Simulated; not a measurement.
## Electronic structure of GeSe in real space

The calculation's input:

```
crystal:
  lattice:
    - [0.1020703859, 2.8286342344, 2.8286342344]
    - [2.8286342344, 0.1020703859, 2.8286342344]
    - [2.8286342344, 2.8286342344, 0.1020703859]
  atoms:
    - { symbol: Ge, position: [0.0, 0.0, 0.0] }
    - { symbol: Se, position: [0.5, 0.5, 0.5] }
kpoints:
  mp_grid: { grid: [8, 8, 8] }
  band_path:
    path:
      - [0.0, 0.0, 0.0]
      - [0.5, 0.0, 0.5]
      - [0.625, 0.25, 0.625]
      - [0.375, 0.375, 0.75]
      - [0.5, 0.5, 0.5]
      - [0.5, 0.25, 0.75]
      - [0.488444, 0.492757, -0.489746]
      - [-0.031087, -0.000895, 0.463786]
    npoints: 1
hamiltonian:
  xc: pbe
scf:
  occupations: { method: fermi_dirac, width: 0.02 }
  n_extra_bands: 4
output:
  forces: true
  stress: true
  eigenvalues: true
  write_density: true
  write_potential: true
  elf: true
  volumetric_format: npy
```

Command:

```sh
dft run input.yaml --threads 2 --pin off --max-ram 29491MiB --backend cpu --events-out ev --progress --plain --runs-dir out
```

Below, planes, directions and counts refer to the conventional cell (a = 3.86 Å, b = 3.86 Å, c = 9.98 Å, α = 90.00°, β = 90.00°, γ = 120.00°).

Space group R-3m; started from the rocksalt prototype, which need not be the ambient phase; changed on purpose from its base cell (epitaxial 111 strain -3.0%); computed pressure about 4 GPa in this cell.

Theory: DFT, PBE, plane waves, PAW.

Core electrons are frozen (PAW), and the valence fields are smoothed inside the atomic spheres.

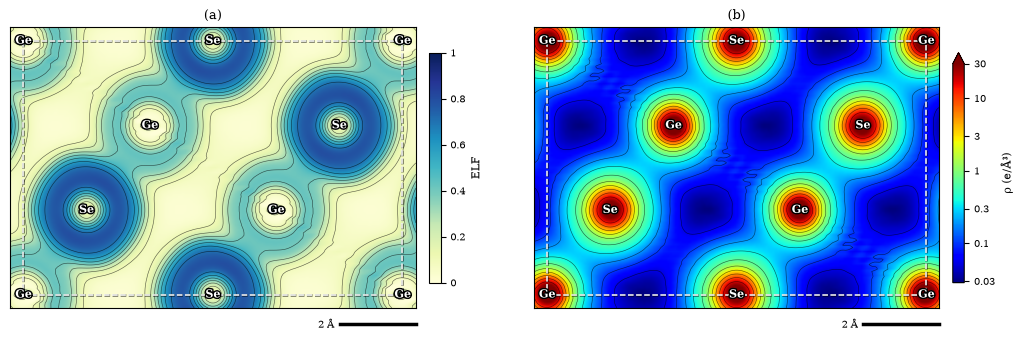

Figure 1. (a) ELF; (b) valence charge density (pseudo) on the (110) plane of the conventional cell.

> Read the bonding off the picture.

- The section cuts through Ge and Se sites.
- Ge–Se (2.78 Å): the density is about 0.3 e/Å³ at the midpoint; the ELF is about 0.50 at the midpoint.
- Between the atoms the lowest density in this plane is 0.03 e/Å³.
- The features right at Ge lie inside the PAW spheres, where the map follows smoothed inner orbitals and isn't to be read closely.

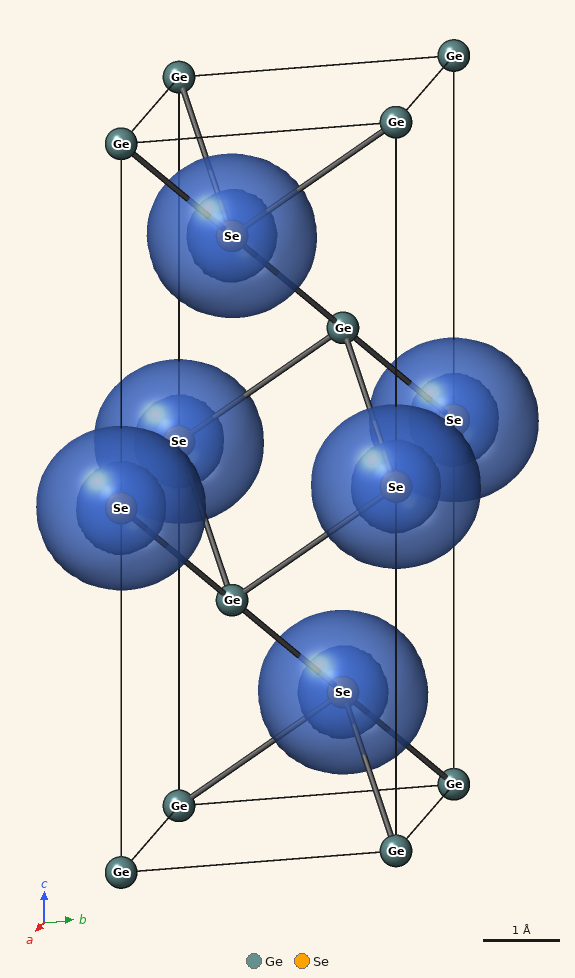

Figure 2. Isosurface of the ELF at 0.7 (blue), seen slightly off an axis. Core shells and regions of very low density are left out. Sticks mark near contacts.

> Identify the bonds, lone pairs and shells in this picture.

The surface consists of three regions wrapped around Se (the valence shell of each), counted in one cell of 6 atoms. Any copies at cell faces, edges or corners count once.

Time and hardware: the PBE single point behind this (2 atoms in its input) needed 1.5 s of wall time on 2 threads of AMD EPYC 7R13 (Zen 3), with a peak memory of 0.49 GiB. The host was shared, and the program was a development build.
